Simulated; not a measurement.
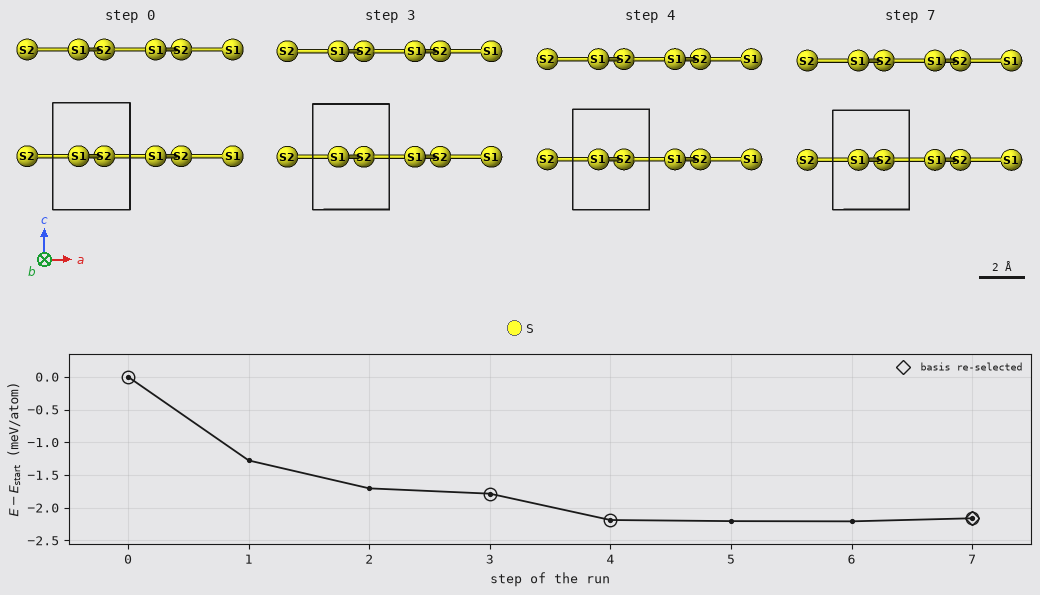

Frames of a relaxation of a crystal of S (a generated structure, set up in P6/mmm), marked on the history of the run. A ball-and-stick model of the cell of the calculation, repeated 2 × 1 × 2 with one cell outlined, seen along the b axis.

Method: DFT PBE, scalar-relativistic, plane waves, PAW.

The input:
```yaml
crystal:
  lattice:
    - [4.0197978606, 0.0, 0.0]
    - [-2.0098989303, 3.4812470654, 0.0]
    - [0.0, 0.0, 4.8204101015]
  atoms:
    - { symbol: S, position: [0.3333333333, 0.6666666667, 0.5] }
    - { symbol: S, position: [0.6666666667, 0.3333333333, 0.5] }
basis:
  ecutwfc: 420
kpoints:
  mp_grid: { grid: [18, 18, 12] }
hamiltonian:
  xc: pbe
scf:
  occupations: { method: gaussian, width: 0.1 }
output:
  forces: true
  stress: true
  eigenvalues: true
relax:
  adjacent_minimum: "off"
  f_tol: 0.01
  max_steps: 80
  cell: { stress_tol: 0.05 }
```

Command:
```bash
dft run input.yaml --threads 1 --pin off --max-ram 2048MiB --backend cpu --events-out ev --progress --plain --runs-dir out
```

What happens along the run?

After 6 accepted moves (7 points after the start) the energy has fallen by 2.2 meV per atom. All forces vanish by symmetry, so only the cell relaxes. The pressure goes from −0.71 to 0.00 GPa. The SCF was repeated once at an unchanged geometry on a basis and grid sized afresh for the cell, which shifted the energy by less than 0.05 meV per atom at most. No atom moves by more than 0.005 Å relative to the cell. Cell: a = b 4.020 → 3.990 Å (−0.7 %), c 4.820 → 4.488 Å (−6.9 %). Volume −8.3 %. Some distances before and after: S1–S2 2.321 → 2.304 Å. The space group stays P6/mmm (No. 191). Energy changes below include the shifts from bases selected anew. From step 0 to 3: volume −2.6 %, energy −1.8 meV per atom. From step 3 to 4: volume −4.9 %, energy −0.4 meV per atom. From step 4 to 7: volume −1.0 %, energy +0.0 meV per atom.

Cost: the PBE cell relaxation behind this (2 atoms in its input) took 64 s (wall time) on one thread of Arm Neoverse V2, with a peak memory of 0.46 GiB. The host was shared with other jobs. The program was a development build.
